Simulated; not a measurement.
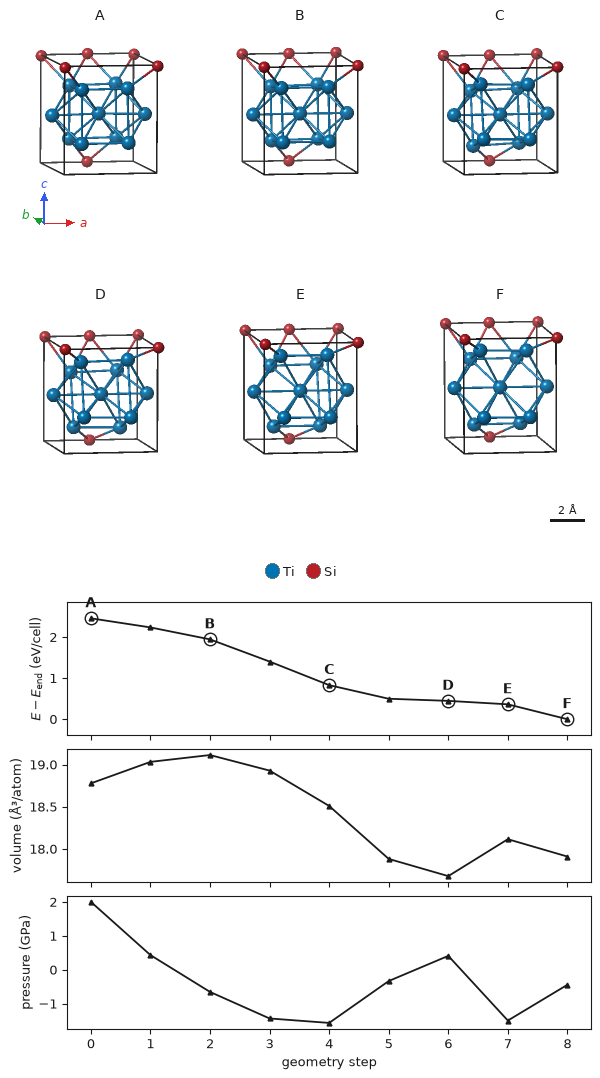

Frames of a relaxation of solid Ti₅Si (a generated structure, set up in P1) (coarse preliminary run), marked on the history of the run. A ball-and-stick model of the cell of the calculation, seen slightly off an axis.

Level of theory: DFT PBE, scalar-relativistic, plane waves, PAW. Set-up: plane-wave cutoff 420 eV; k-point mesh 4 × 4 × 4; occupations gaussian; smearing width 0.2 eV; no spin polarisation; cell and atoms relaxed; force threshold 0.025 eV/Å; at most 60 steps.

Question: Describe the path.

Answer: The run was cut off at its time limit before the relaxation converged, so the last structure is only a point on the way. The largest move relative to the cell is that of a Ti atom, 0.92 Å along [0 1 1]. By element the largest moves are Ti 0.92 Å, Si 0.10 Å. The drawn cell changes as follows: a 5.535 → 5.537 Å (0.0 %), b 6.354 → 5.765 Å (−9.3 %), c 6.417 → 6.756 Å (+5.3 %), α 91.2° → 85.4°, γ 93.0° → 90.3°; the volume changes by −4.6 %. Among the contacts that change: Ti–Ti 4.548 → 2.853 Å, Ti–Ti 4.500 → 2.936 Å, Ti–Ti 4.433 → 3.157 Å, Ti–Ti 4.470 → 3.241 Å. New near contacts form: Ti–Ti (4.43 → 3.16 Å), Ti–Ti (4.50 → 2.94 Å), Ti–Ti (4.55 → 2.85 Å). The space group stays P1 (No. 1). After 8 geometry steps the energy has fallen by 2.460 eV per cell of the calculation. The largest force component goes from 0.76 to 0.76 eV/Å. The pressure goes from 2.00 to −0.44 GPa. From step 0 to 2: a Ti atom moves most (0.29 Å), volume +1.8 %, energy −0.513 eV per cell of the calculation. From step 2 to 4: a Ti atom moves most (0.39 Å), volume −3.2 %, energy −1.116 eV per cell of the calculation. From step 4 to 6: Ti atoms move most (0.33 Å), volume −4.5 %, energy −0.383 eV per cell of the calculation. From step 6 to 7: a Ti atom moves most (0.14 Å), volume +2.5 %, energy −84.2 meV per cell of the calculation. From step 7 to 8: a Ti atom moves most (0.11 Å), volume −1.1 %, energy −0.363 eV per cell of the calculation.

Run time: the PBE cell relaxation behind this (12 atoms in its input) was stopped at its time limit after 3.5 min of wall time on one thread of AMD EPYC 9R45 (Zen 5), with a peak memory of 0.77 GiB. The command was `dft run input.yaml --threads 1 --pin off --max-ram 2560MiB --backend cpu --events-out ev --progress --plain --runs-dir out`. The host was shared, and the program was a development build.
